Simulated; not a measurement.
# CsGeI$_{3}$: what the fields show

Input file:

```
crystal:
  lattice:
    - [-4.158381462, 4.158381462, 5.8800215382]
    - [4.158381462, -4.158381462, 5.8800215382]
    - [4.158381462, 4.158381462, -5.8800215382]
  atoms:
    - { symbol: Cs, position: [0.75, 0.25, 0.5] }
    - { symbol: Cs, position: [0.25, 0.75, 0.5] }
    - { symbol: Ge, position: [0.0, 0.0, 0.0] }
    - { symbol: Ge, position: [0.5, 0.5, 0.0] }
    - { symbol: I, position: [0.7512473178, 0.2512473178, 0.0024946356] }
    - { symbol: I, position: [0.2512473178, 0.2487526822, 0.5] }
    - { symbol: I, position: [0.7487526822, 0.7512473178, 0.5] }
    - { symbol: I, position: [0.2487526822, 0.7487526822, 0.9975053644] }
    - { symbol: I, position: [0.75, 0.75, 0.0] }
    - { symbol: I, position: [0.25, 0.25, 0.0] }
kpoints:
  mp_grid: { grid: [6, 6, 6] }
  band_path:
    path:
      - [0.0, 0.0, 0.0]
      - [0.0, 0.0, 0.5]
      - [0.25, 0.25, 0.25]
      - [0.0, 0.5, 0.0]
      - [0.5, 0.5, -0.5]
      - [0.3750347779, 0.6249652221, -0.3750347779]
      - [-0.3750347779, 0.3750347779, 0.3750347779]
      - [-0.2500695559, 0.2500695559, 0.5]
      - [0.5, 0.5, -0.2500695559]
    npoints: 1
hamiltonian:
  xc: r2scan
  dispersion: rvv10
scf:
  occupations: { method: fermi_dirac, width: 0.03 }
  n_extra_bands: 6
output:
  forces: true
  stress: true
  eigenvalues: true
  write_density: true
  write_potential: true
  elf: true
  volumetric_format: npy
```

Command:

```sh
dft run input.yaml --threads 4 --pin off --max-ram 4608MiB --backend cpu --events-out ev --progress --plain --runs-dir out
```

Below, planes, directions and counts refer to the conventional cell (a = 8.32 Å, b = 8.32 Å, c = 11.76 Å, α = 90.00°, β = 90.00°, γ = 90.00°).

Space group I4/mcm; a structure from a database of computed crystals, not necessarily the ambient phase; started from the SrTiO3-140 prototype, which need not be the ambient phase.

Level of theory: DFT, r2SCAN+rVV10, plane waves, PAW.

In a PAW calculation such maps are meaningful between the atoms, not at the nuclei.

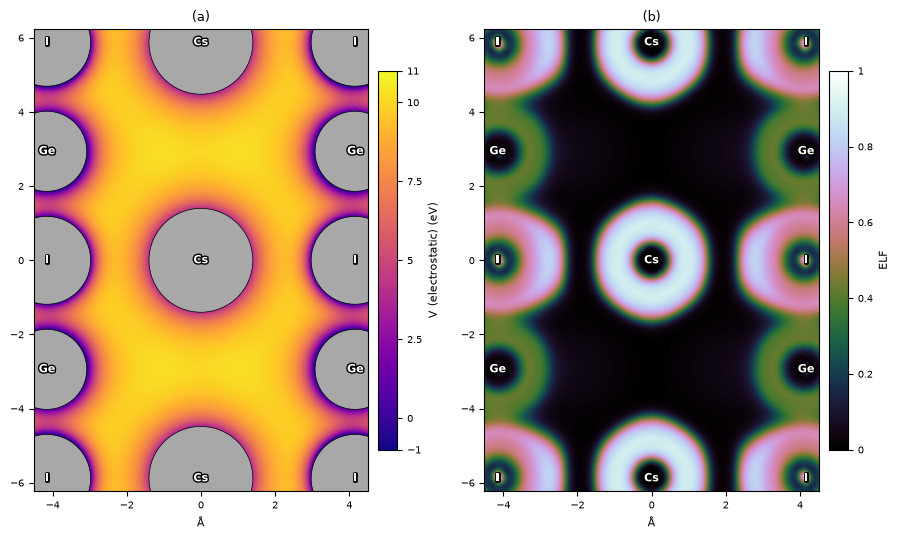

Figure 1. (a) electrostatic potential (local pseudopotential plus Hartree) felt by an electron; (b) ELF on the (010) plane of the conventional cell. Grey discs cover the atomic cores in the potential map.

Question: Read the bonding off the picture.

Answer:
- The section cuts through Cs, Ge and I sites.
- Ge–I (2.94 Å): the ELF is about 0.50 at the midpoint.
- Cs–I (4.16 Å): the ELF peaks at about 0.80 in the valence shell of I, 1.4 Å from its nucleus, and drops to about 0 between the two atoms; a largely ionic contact.
- The features right at Cs lie inside the PAW spheres, where the map follows smoothed inner orbitals and isn't to be read closely.
- Outside the cores the potential energy rises away from the atoms and is highest about 2.3 Å from the nearest atoms; its zero is arbitrary.

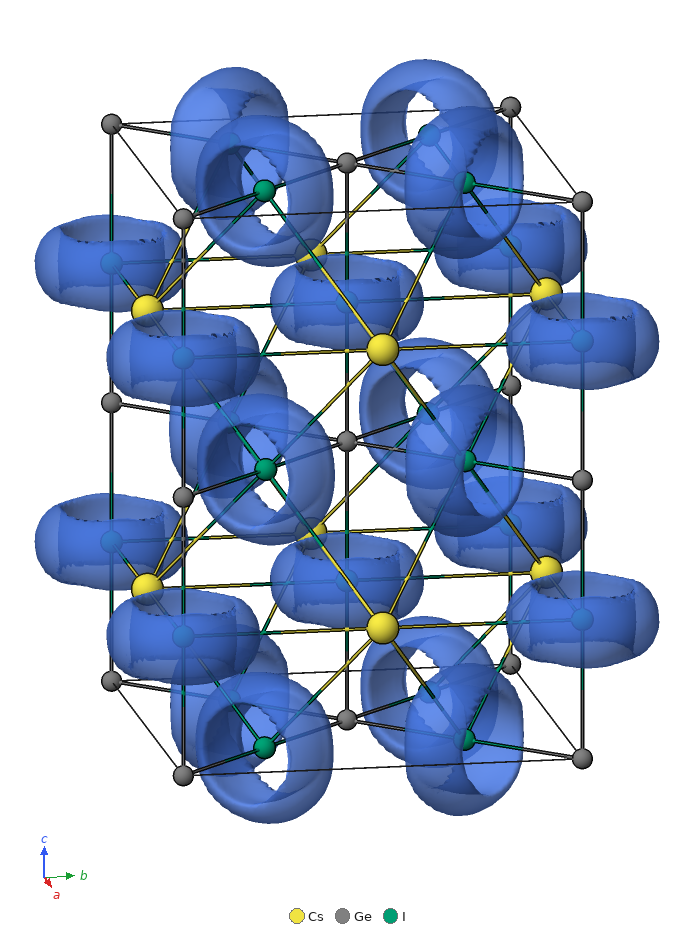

Figure 2. Isosurface of the ELF at 0.75 (blue), seen slightly off an axis. Core shells and regions of very low density are left out. Sticks mark near contacts.

Question: Describe the localisation domains.

Answer: At this value the surface marks out twelve regions wrapped around I (the valence shell of each), counted in one cell of 20 atoms. Regions shared between cells count once. Along the contacts the grid gives the following. Cs–I (4.15 Å): the ELF peaks at about 0.85 in the valence shell of I, 1.3 Å from its nucleus, and drops to about 0 between the two atoms (a largely ionic contact).

Question: Does the calculation give a band gap?

Answer: It is gapped, with a Kohn–Sham gap of 0.46 eV on the k-point mesh (the band edges may lie off the mesh, which would make the gap smaller).

Run time: the r2SCAN+rVV10 single point behind this (10 atoms in its input) took 1.8 min on 4 threads of Arm Neoverse N1, with a peak memory of 3.2 GiB. The host was shared, so the time is rough. The program was a development build.
